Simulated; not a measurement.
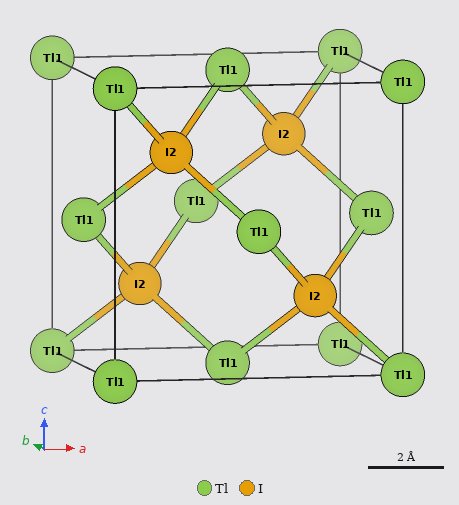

Reference structure: a crystal of TlI (built on the zincblende type) at its r2SCAN-relaxed geometry. A ball-and-stick model of the conventional cell (4 times the calculation's cell), seen slightly off an axis. Lengths and directions refer to the drawn axes.

These are results of an electronic-structure code, DFT, r2SCAN, plane waves, PAW, not measurements. (plane-wave cutoff 500 eV; k-point mesh 6 × 6 × 6; occupations fixed; no spin polarisation)

The variant: The cell is strained by +2.5 % along [1 −1 1] and none across it (volume +2.5 %). The atoms were relaxed with r2SCAN under that strain, and this is a single point on that geometry.

Input file:
```yaml
crystal:
  lattice:
    - [0.0657217187, 4.0090248397, 4.0090248397]
    - [4.0090248397, 0.0657217187, 4.0090248397]
    - [4.0090248397, 4.0090248397, 0.0657217187]
  atoms:
    - { symbol: Tl, position: [0.0012856419, 0.0012856419, 0.0012856419] }
    - { symbol: I, position: [0.2487143581, 0.2487143581, 0.2487143581] }
kpoints:
  mp_grid: { grid: [6, 6, 6] }
  band_path:
    path:
      - [0.0, 0.0, 0.0]
      - [-0.5, -0.5, 0.0]
      - [-0.375, -0.375, 0.25]
      - [-0.375, 0.0, 0.375]
      - [0.0, 0.0, 0.5]
      - [-0.5, -0.25, 0.25]
      - [0.260417, -0.5, -0.260417]
      - [0.0, 0.5, 0.5]
    npoints: 1
hamiltonian:
  xc: r2scan
scf:
  occupations: { method: fixed }
  n_extra_bands: 4
output:
  forces: true
  stress: true
  eigenvalues: true
```

Run as
```bash
dft run input.yaml --threads 4 --pin off --max-ram 4608MiB --backend cpu --events-out ev --progress --plain --runs-dir out
```

What does the calculation give for the changed structure?

Answer. Among the bonded contacts that change: I–Tl 3.415 → 3.437 to 3.464 Å. The space group (tolerance 0.01 Å) goes from F-43m (No. 216) to R3m (No. 160). It costs 1.1 meV per atom. Pressure: 0.0 GPa before, −0.2 GPa after. The forces stay under 0.01 eV/Å.

Drawn alike, the variant:

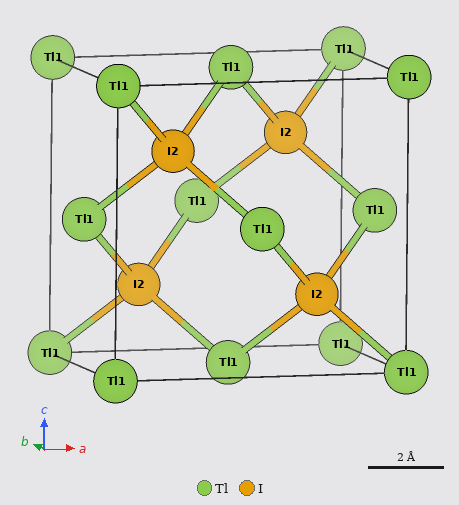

Of two timed runs behind this (r2SCAN single point; inputs of 2 atoms), the shorter needed 1.4 s of wall time and the longer 2.1 s, on 4 threads of AMD EPYC 9R45 (Zen 5). The hosts were shared, so the times are rough. The program was a development build.
